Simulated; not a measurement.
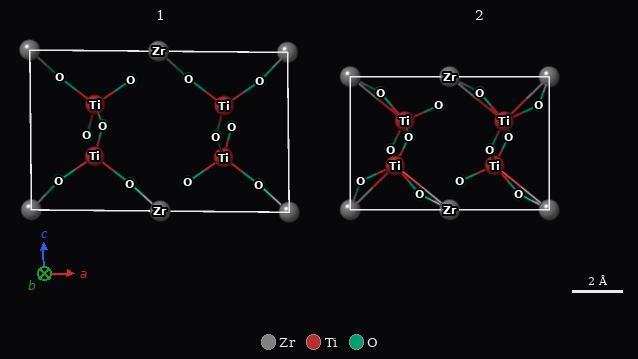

Two geometries of a crystal of ZrTi2O6 (a generated structure, set up in C2) (coarse preliminary run), drawn at one scale. One is the start of a relaxation, the other its converged end. A ball-and-stick model of the conventional cell (2 times the calculation's cell), seen along the b axis. Lengths and directions refer to the drawn axes.

Method: DFT PBE, scalar-relativistic, plane waves, PAW. Settings: plane-wave cutoff 420 eV; k-point mesh 6 × 6 × 4; occupations gaussian; smearing width 0.1 eV; collinear spin; cell and atoms relaxed; force threshold 0.04 eV/Å; at most 70 steps.

Q: Which geometry has the lower energy?

A: Structure 1 is the relaxed one. The energy falls by 2978 meV per atom in 19 accepted moves (23 points after the start). The largest force component goes from 19 to 0.017 eV/Å. The pressure goes from 175.19 to 0.10 GPa. The SCF was repeated 4 times at an unchanged geometry on a basis and grid sized afresh for the cell, which shifted the energy by 56.5 meV per atom at most. The largest moves relative to the cell, 0.64 Å, are those of O atoms. By element the largest moves are O 0.64 Å, Ti 0.24 Å, Zr 0.16 Å. The drawn cell changes as follows: a 8.024 → 10.406 Å (+29.7 %), b 4.633 → 5.759 Å (+24.3 %), c 5.370 → 6.452 Å (+20.1 %), β 90.0° → 91.1°; the volume changes by +93.7 %. Among the contacts that change: Ti–Zr 2.952 → 3.710 Å, Ti–Zr 2.952 → 3.673 Å, Ti–Ti 2.952 → 3.557 Å, O–Zr 1.516 → 1.965 Å. Bond angles that change, for instance: Zr–O–Ti 137.9° → 157.9°, Ti–O–Ti 137.9° → 154.6°, Zr–O–Ti 137.9° → 152.1°. The space group stays C2 (No. 5). The program noted that the starting moments weren't kept. Cost: 4.1 min on 4 threads of Intel(R) Xeon(R) 6975P-C (Granite Rapids), with other jobs on the host, peak memory 1 GiB.
